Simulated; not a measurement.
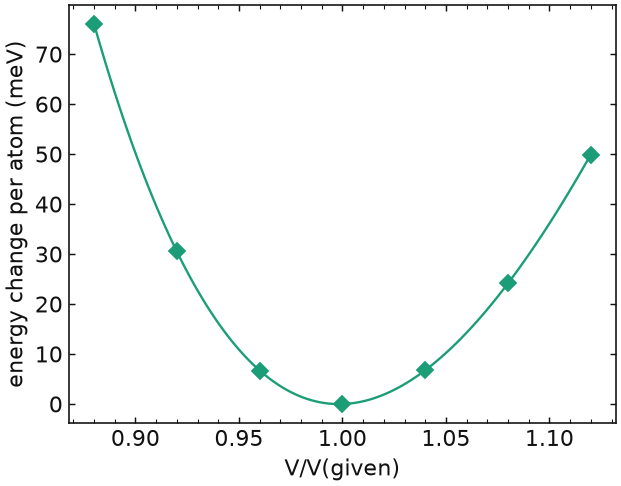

**Figure.** Energy change per atom against V/V(given) for Ni, space group Fd-3m (No. 227).

V(given) is 17.47 Å³/atom.

A third-order Birch–Murnaghan fit gives V0 = 17.44 Å³/atom, B0 = 77.5 GPa and B′ = 4.9. The energy change per atom is 76.09 meV at V/V(given) 0.88 and 49.95 meV at 1.12; the lowest computed point is at V/V(given) 1.00 (0.00 meV), in a single well.

How it was computed, with an electronic-structure code: plane-wave DFT, scalar-relativistic PAW made under PBE with cores redone for the functional, no dispersion; the given relaxed cell is scaled uniformly, energy at zero smearing counts from the unscaled cell, pressure at the given Fermi-Dirac smearing is positive in compression. Level: BLYP, spin-polarised. The state reached is ferromagnetic.

```
       setting     value
   wave cutoff    420 eV
smearing width   0.05 eV
        k mesh  12×12×12
```

Cell as given: a = 3.670 Å, b = 3.670 Å, c = 3.670 Å, α = 60.00°, β = 60.00°, γ = 60.00°; 2 atoms.

Note: search for a lower magnetic state is off.

Cost: 7 timed runs behind this (BLYP equation of state; inputs of 2 atoms) took 2 to 2.5 s of wall time each (median 2.5 s), on 2 threads (processor not recorded). The program was a development build.
